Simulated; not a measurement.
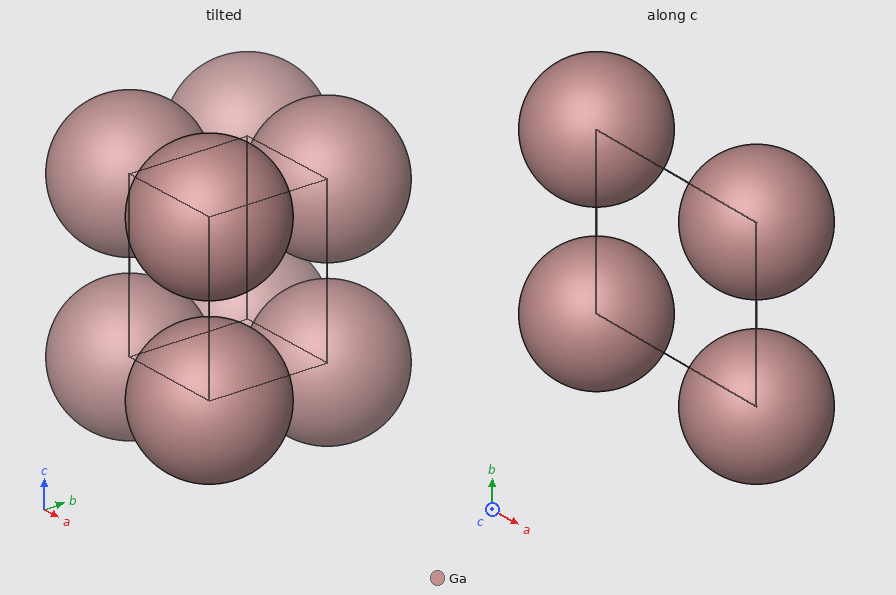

A space-filling rendering, viewed slightly off an axis and along the c axis. The wireframe shows the unit cell.

Ga, a = 2.873 Å, b = 2.867 Å, c = 2.723 Å, α = 90.00°, β = 90.00°, γ = 120.07°. Strictly the space group is Cmmm (No. 65, within 0.01 Å). It is a distorted form of a primitive hexagonal structure, space group P6/mmm (No. 191) within 0.25 Å: simple hexagonal. The structure comes from a random cell made by a generator, so it need not be a real form of the element. Earlier steps of the study, as a rule a relaxation of our own, may have changed the cell and positions, so they can lie some per cent off the listed ones. It was the input of a calculation with the program.

This one geometry was computed with an electronic-structure code (DFT, plane waves, PAW) at three levels of theory: r2SCAN, LDA and PBE.

Which level gives the highest pressure at this volume, and what does that say about its equilibrium volume?

Answer. Highest: PBE (0.0 GPa), which points to the largest equilibrium volume. Lowest, with the smallest volume: LDA (-5.1 GPa). Levels within 0.5 GPa of each other can't be told apart.

How does the band gap change with the level of theory?

Answer. All levels give a metal.

Collect the results in a table.

Answer.
| level | cutoff (eV) | k-mesh of the run's cell | gap (eV) | pressure (GPa) |
| --- | --- | --- | --- | --- |
| r2SCAN | 500 | 22×22×20 | metal | -2.8 |
| LDA | 420 | 22×22×20 | metal | -5.1 |
| PBE | 420 | 22×22×20 | metal | 0.0 |

Gaps are taken on the k-mesh, the band path or extra points of each run.

Wall time of the runs: PBE single point, 1.9 min; LDA single point, 1.9 min; r2SCAN single point, 3.4 min. They ran on one thread of Intel Xeon at 2.5 GHz (Skylake/Cascade Lake). Launch command: `dft run input.yaml --threads 1 --pin off --max-ram 2560MiB --backend cpu --events-out ev --progress --plain --runs-dir out`. Each time covers all that its run computed. The hosts were shared with other jobs. The program was a development build.
